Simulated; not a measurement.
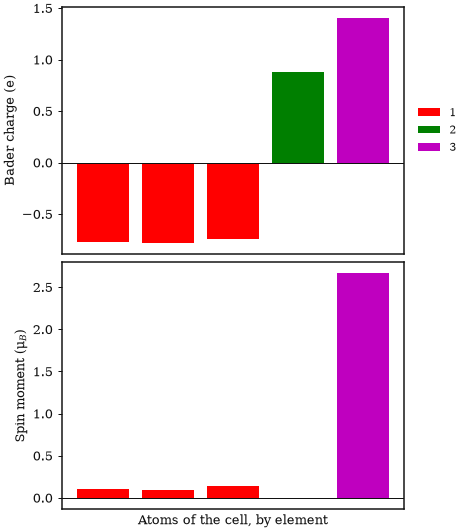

Bader charges of the atoms (positive: electrons lost), with their spin moments below.

The material is RbCoF₃, space group P1 (No. 1), 5 atoms in the cell, a cell with substituted atoms.

Level of theory: DFT with PBE, PAW plane waves, spin-polarised, 5×5×5 k mesh, 420 eV cutoff.

Which number is which element?

1 is F; 2 is Rb; 3 is Co. The Bader charges are Co +1.41 e, Rb +0.88 e and F −0.76 e.

The structure was built from a prototype or by substitution, so it need not be a known phase. The atoms aren't at rest in this cell (largest force 4.5 eV/Å), so the relaxed material can differ. The cell is at 12 GPa in this functional.

The run behind this (5 atoms in its input) took 82 s of wall time on one thread (processor not recorded). The program was a development build.
